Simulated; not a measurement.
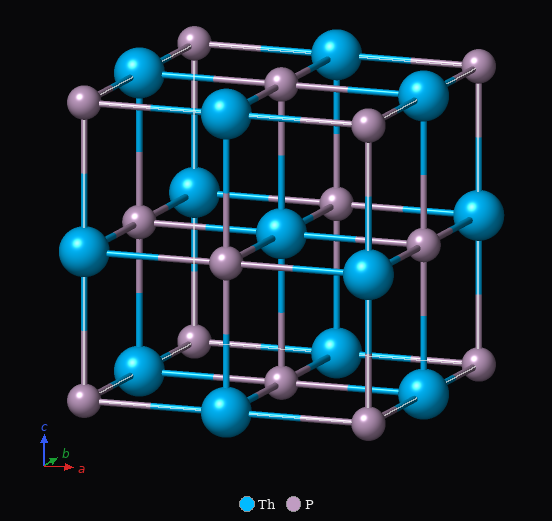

Drawn in the ball-and-stick manner and seen slightly off an axis. Lines trace the edges of the conventional unit cell. Cell: a = 5.86 Å, b = 5.86 Å, c = 5.86 Å, α = 90.00°, β = 90.00°, γ = 90.00°.

Provenance: a structure type known for this compound. Earlier steps of the study may have refined or changed the cell and positions. It went into a calculation with the program.

Caption:

Answer. Formula: ThP. It is face-centred cubic, space group Fm-3m (No. 225). The prototype is rock salt (NaCl type). With Z = 4, the cell contains 4 Th, 4 P. The Th atoms are each bonded to six P in an octahedral arrangement at about 2.9 Å. P is linked to six Th in an octahedral arrangement at about 2.9 Å. The bonds build a three-dimensional framework.

Method used: unnamed code, DFT PBE, scalar-relativistic, plane waves, PAW. It ran with a cutoff energy of 420 eV, k-points about 0.19 Å⁻¹ apart, Gaussian smearing of 0.05 eV, no spin polarisation.

How large a gap does the method give, if there is one?

Answer. A metal: bands cross the Fermi level.

List the Bader charges.

Answer. Th +1.78 e; P -1.78 e.

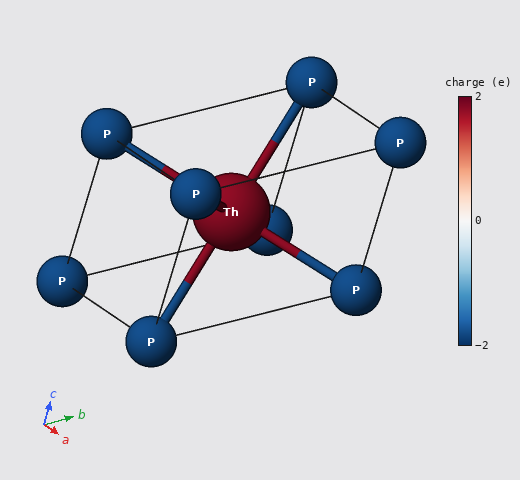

The atoms coloured by those charges. The run's cell of 2 atoms is drawn, so axes and origin can differ from the first picture.

Can this geometry be taken as optimised?

Answer. Yes. All forces vanish to within 0.01 eV/Å. The pressure is 0.0 GPa, close to zero.

The PBE single point behind this (2 atoms in its input) took 11 s on 2 threads (processor not recorded). The program was a development build.
